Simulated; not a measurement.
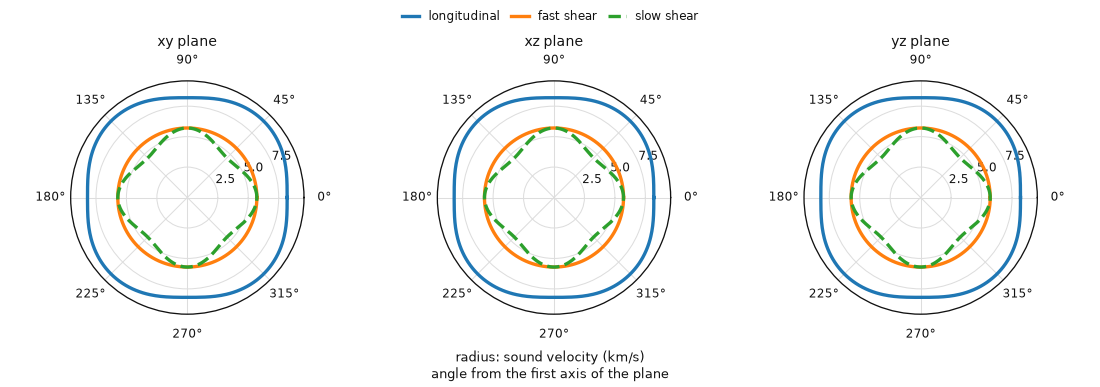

Plotted: sound velocities against the direction of travel in the xy, xz and yz planes, from the elastic constants and the density for Si, space group Fd-3m (No. 227).

Starting cell:
```
CELL_PARAMETERS angstrom
0.00000 2.73510 2.73510
2.73510 0.00000 2.73510
2.73510 2.73510 0.00000
ATOMIC_POSITIONS crystal
Si 0.75000 0.75000 0.75000
Si 0.50000 0.50000 0.50000
```

How it was computed, with an electronic-structure code: elastic stress-strain coefficients at zero temperature from small strains of the given cell, Voigt order xx yy zz yz xz xy, Cartesian axes of the cell vectors; plane waves with PAW datasets, Γ-centred k mesh. Level: PBE, no spin polarisation.

- wave cutoff: 420 eV
- k mesh: 8×8×8
- occupations: fixed
- ions: relaxed
- strain amplitude: 0.002

How fast does sound travel along the Cartesian axes?

Along x the longitudinal wave runs at 8.20 km/s and the transverse ones at 5.71 and 5.71 km/s, the same along y and z; along x + y they run at 8.87, 5.71 and 4.60 km/s (density 2.28 g/cm³).

Limits of the calculation: a crossing between the sampled k points may be missed.

Timing: the PBE elastic-constant run behind this (2 atoms in its input) needed 12 s on one thread of Intel Xeon at 2.7 GHz, with a peak memory of 0.36 GiB. The command was `dft run input.yaml --threads 1 --pin off --max-ram 2560MiB --backend cpu --events-out ev --progress --plain --runs-dir out`. The host was shared, and the program was a development build.
